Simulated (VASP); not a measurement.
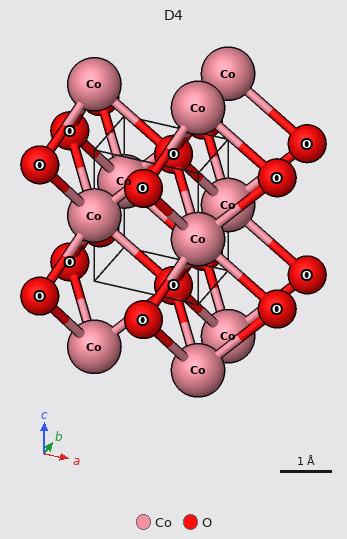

A crystal of CoO (a generated structure, set up in P-6m2), relaxed (cell and atoms) with several dispersion corrections. The picture shows the result with D4. Style: ball-and-stick. Shown: the cell of the calculation, slightly off an axis.

Computed with VASP 6.6.1: PBE, VASP PAW PBE potentials, recommended. Settings: plane-wave cutoff 600 eV; k-point mesh 8 × 8 × 7; occupations fermi-dirac; smearing width 0.05 eV; collinear spin.

```tsv
dispersion correction	volume (Å³/atom)	a (Å)	c (Å)
D3(BJ)	?	?	?
D4	9.224	2.805	2.708
D3	9.247	2.809	2.705
none	9.400	2.829	2.712
D2	9.202	2.811	2.690
```

Question: One row is withheld. What does the calculation give there?

Answer: With D3(BJ) the volume is the smallest of the series, below D2 (9.202). The calculation gives 9.196 Å³/atom (a = 2.801 Å, c = 2.706 Å). In order of volume: D3(BJ) < D2 < D4 < D3 < none; the spread is 2.2 %.

Cost: 5 timed runs behind this (inputs of 2 atoms) needed 4.1 to 5.6 min of wall time each (median 4.5 min), on one MPI rank of AMD EPYC 7R43 (Zen 3). For example: PBE+D3(BJ) cell relaxation, 4.1 min; PBE+D3 cell relaxation, 5.6 min. Each time covers all that its run computed. The hosts were shared with other jobs.
